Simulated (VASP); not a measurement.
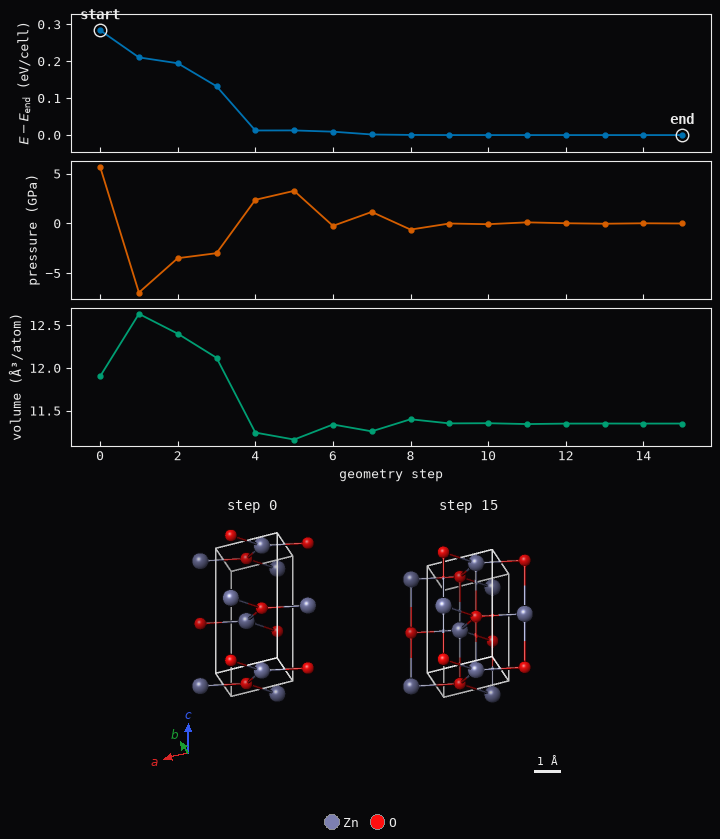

First and last geometry of a relaxation of a crystal of ZnO (a generated structure, set up in P6_3/mmc), with the history of the run. A ball-and-stick model of the cell of the calculation, seen from a free direction.

The run lets cell and atoms move.

These are results of VASP 6.6.1, Kohn-Sham DFT of a periodic cell, PBEsol, VASP PAW PBE potentials, recommended, not measurements.

The input:
```
ALGO = Fast
EDIFF = 1E-7
EDIFFG = -0.002
ENCUT = 600
GGA = PS
IBRION = 2
ISIF = 3
ISMEAR = 0
LASPH = True
LCHARG = False
LREAL = False
LWAVE = False
NELM = 100
NSW = 100
PREC = Accurate
SIGMA = 0.02
```

Command:
```bash
cat potpaw_PBE.64/Zn/POTCAR potpaw_PBE.64/O/POTCAR > POTCAR
mpirun -np 1 vasp_std > vasp.out
```

> Did the run converge, and what did it change?

It converged. The energy falls by 0.284 eV per cell of the calculation in 15 geometry steps. All forces vanish by symmetry, so only the cell relaxes. Pressure: 5.69 GPa at the start and 0.00 GPa at the end. The atoms keep their places relative to the cell (all moves are under 0.005 Å). The volume changes by −4.6 %, with a = b 3.250 → 3.431 Å (+5.6 %), c 5.205 → 4.455 Å (−14.4 %). Some distances before and after: O–Zn 2.603 → 2.227 Å, O–Zn 1.876 → 1.981 Å. The space group stays P6_3/mmc (No. 194). It ran on 1 thread of Intel(R) Xeon(R) Platinum 8559C (Emerald Rapids), on a shared host.

```
step  E − E(0), meV/atom  pressure, GPa  volume, Å³/atom
   0                0.00           5.69           11.903
   1              -18.34          -6.94           12.634
   2              -22.31          -3.49           12.402
   3              -37.89          -2.99           12.120
   4              -67.88           2.38           11.245
   5              -67.83           3.28           11.163
   6              -68.68          -0.24           11.339
   7              -70.59           1.16           11.259
   8              -70.89          -0.61           11.401
   9              -70.99           0.00           11.352
  10              -70.99          -0.07           11.355
  11              -70.99           0.11           11.345
  12              -70.99           0.02           11.350
  13              -70.99          -0.02           11.351
  14              -70.99           0.02           11.350
  15              -70.99           0.00           11.351
```

Limits of the set-up: without a dispersion correction the spacing of layers or molecules that only dispersion holds together is unreliable.

The PBEsol cell relaxation behind this (4 atoms in its input) took 2.5 min (wall time) on one MPI rank of Intel Xeon Platinum 8559C (Emerald Rapids). The machine was shared with other jobs.
